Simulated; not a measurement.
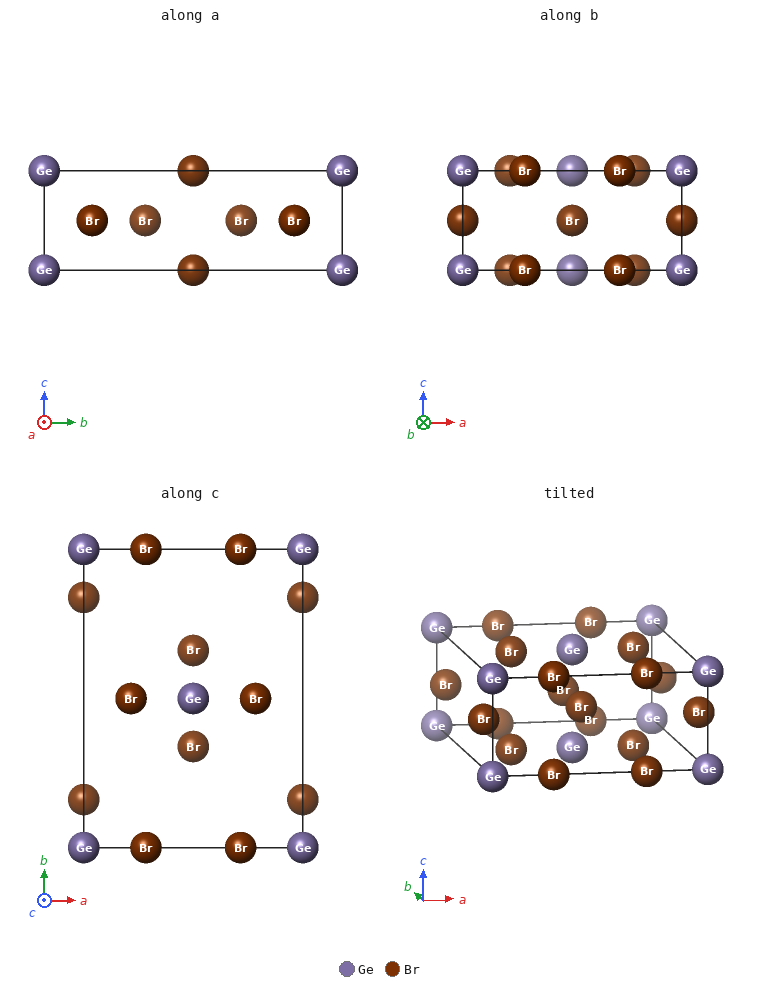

Structure drawing (spheres-only), viewed along the a axis, along the b axis, along the c axis and slightly off an axis. The edges of the conventional unit cell are marked.

Lattice parameters: a = 8.371 Å, b = 11.390 Å, c = 3.800 Å, α = 90.00°, β = 90.00°, γ = 90.00°.

### Reconstruct the structure as a table of Wyckoff sites, with free fractional coordinates to two decimals.

Space group Cmmm (No. 65).
```
atom  site     x     y     z
  Ge    2a  0.00  0.00  0.00
  Br    4j  0.50  0.66  0.50
  Br    4g  0.28  0.00  0.00
```

The structure was taken from a structure type filled with these elements by a generator (whether the compound takes this form wasn't checked). The structure drawn was relaxed with the program, DFT PBE, scalar-relativistic, plane waves, PAW.

Run time: a run of the PBE cell relaxation behind this (5 atoms in its input) needed 51 s (wall time) on one thread of Arm Neoverse V2, with a peak memory of 0.57 GiB. The host was shared, so the time is rough. The program was a development build.
